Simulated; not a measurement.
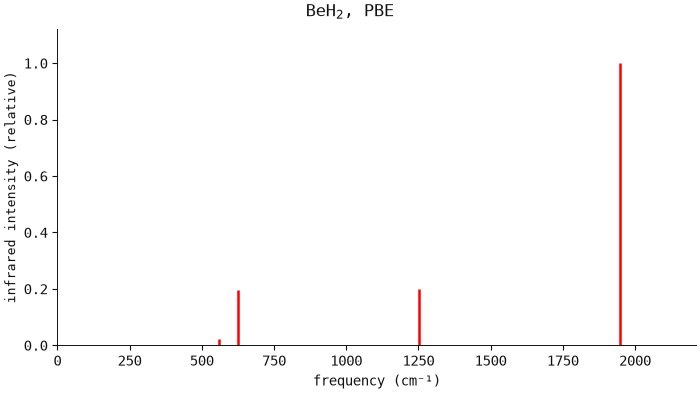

Computed with an electronic-structure code: infrared-active and silent optical phonons at the zone centre of an insulator with atoms at rest in the given cell, intensity summed over the level, zero macroscopic field, imaginary frequencies are negative; PAW. Level: PBE, no spin polarisation.

- wave cutoff: 420 eV
- k mesh: 6×6×6
- occupations: fixed
- pressure: 0 GPa

The given structure:
```xyz
18
Lattice="-3.5761 3.5761 3.5761 3.5761 -3.5761 3.5761 3.5761 3.5761 -3.5761" Properties=species:S:1:pos:R:3 pbc="T T T"
Be    3.5761    0.0000    1.7881
Be    1.7881    0.0000    3.5761
Be    3.5761    1.7881    0.0000
Be    0.0000    3.5761    1.7881
Be    1.7881    3.5761    0.0000
Be    0.0000    1.7881    3.5761
H     2.5408   -0.6396    2.5408
H     2.9365    1.0353    1.0353
H     1.0353    4.2157   -1.0353
H     4.2157   -1.0353    1.0353
H     1.0353   -1.0353    4.2157
H    -1.0353    4.2157    1.0353
H     1.0353    1.0353    2.9365
H     4.2157    1.0353   -1.0353
H     2.5408    2.5408   -0.6396
H     1.0353    2.9365    1.0353
H    -0.6396    2.5408    2.5408
H    -1.0353    1.0353    4.2157
```

Infrared spectrum of the zone-centre phonons for BeH₂, space group I-43m (No. 217) (cell built by us, not taken from a database). The spectrum is scaled to its strongest line. These are zero-field (TO) frequencies; inactive modes don't show.

The strongest infrared line is at 1947.9 cm⁻¹, followed by 1250.5 (20 % of it) and 625.5 (20 % of it).

The PBE phonon run behind this took 6.4 min on one thread of Arm Neoverse V1, with a peak memory of 1.9 GiB. Command: `dft run input.yaml --threads 1 --pin off --max-ram 2560MiB --backend cpu --events-out ev --progress --plain --runs-dir out`. The host was shared, so the time is rough. The program was a development build.
